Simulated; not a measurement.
**WO₃: density, localisation and related maps**

Input

```
crystal:
  lattice:
    - [5.4110078815, 0.0, 0.0]
    - [0.0, 5.4110078815, 0.0]
    - [0.0, 0.0, 3.8261760569]
  atoms:
    - { symbol: W, position: [0.5, 0.5, 0.5] }
    - { symbol: W, position: [0.0, 0.0, 0.5] }
    - { symbol: O, position: [0.2493277964, 0.7493277964, 0.5] }
    - { symbol: O, position: [0.7493277964, 0.7506722036, 0.5] }
    - { symbol: O, position: [0.2506722036, 0.2493277964, 0.5] }
    - { symbol: O, position: [0.7506722036, 0.2506722036, 0.5] }
    - { symbol: O, position: [0.5, 0.5, 0.0] }
    - { symbol: O, position: [0.0, 0.0, 0.0] }
basis:
  ecutwfc: 420
kpoints:
  mp_grid: { grid: [6, 6, 8] }
  band_path:
    path:
      - [[0.0, 0.0, 0.0], [0.0, 0.5, 0.0], [0.5, 0.5, 0.0], [0.0, 0.0, 0.0], [0.0, 0.0, 0.5], [0.0, 0.5, 0.5], [0.5, 0.5, 0.5], [0.0, 0.0, 0.5]]
      - [[0.0, 0.5, 0.0], [0.0, 0.5, 0.5]]
      - [[0.5, 0.5, 0.0], [0.5, 0.5, 0.5]]
    npoints: 14
hamiltonian:
  xc: pbe
scf:
  occupations: { method: gaussian, width: 0.02 }
  n_extra_bands: 20
output:
  forces: true
  stress: true
  eigenvalues: true
  populations: true
  dos: { projected: true, de: 0.02, nscf_kmesh: { grid: [9, 9, 12] } }
  bader: true
  write_density: true
  write_potential: true
  elf: true
  volumetric_format: npy
```

Command:

```sh
dft run input.yaml --threads 1 --pin off --max-ram 2560MiB --backend cpu --events-out ev --progress --plain --runs-dir out
```

Space group P4/mbm; a structure from a database of computed crystals, not necessarily the ambient phase; a generated structure, not necessarily the stable one.

These are results of DFT PBE, scalar-relativistic, plane waves, PAW, not measurements.

Core electrons are frozen (PAW), and the valence fields are smoothed inside the atomic spheres.

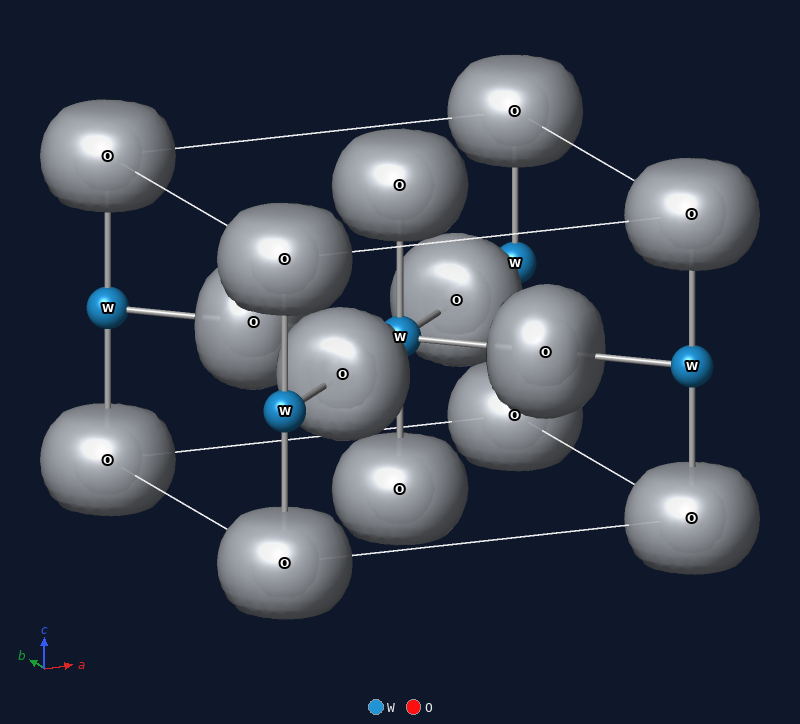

Figure 1. Isosurface of the ELF at 0.75 (grey), seen slightly off an axis. Only the valence region is drawn (cores and ρ < 0.01 e/Å³ removed). Sticks mark near contacts.

### Where are the electrons localised?

The surface consists of six regions wrapped around O (the valence shell of each), counted in one cell of 8 atoms. Any copies at cell faces, edges or corners count once. Profiles from the grid: W–O (1.91 Å): the ELF peaks at about 0.80 in the valence shell of O, 0.6 Å from its nucleus, and drops to about 0.25 between the two atoms.

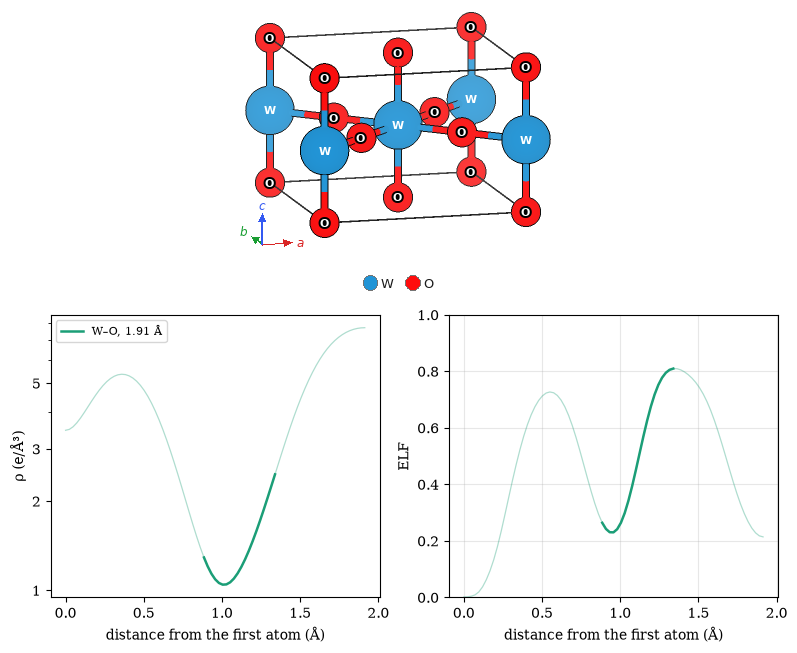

Figure 2. Valence pseudo-density and ELF along straight lines between neighbouring atoms. Thin, pale parts lie inside the atomic spheres. The structure is drawn too.

### What can be read from the curves?

W–O (1.91 Å): the density is about 1.1 e/Å³ at the midpoint; the ELF peaks at about 0.80 in the valence shell of O, 0.6 Å from its nucleus, and drops to about 0.25 between the two atoms.

### Does the calculation make it a metal, or give it a gap?

It is gapped, with a Kohn–Sham gap of 0.63 eV on the k-point mesh, an upper bound to the gap of this method.

### How much charge does the calculation move between the atoms?

Electrons move from W towards O. Bader charges: W +3.10 and O −1.03 e.

Timing: the PBE single point behind this (8 atoms in its input) needed 2.5 min (wall time) on one thread of Arm Neoverse V1, with a peak memory of 0.64 GiB. The host was shared with other jobs. The program was a development build.
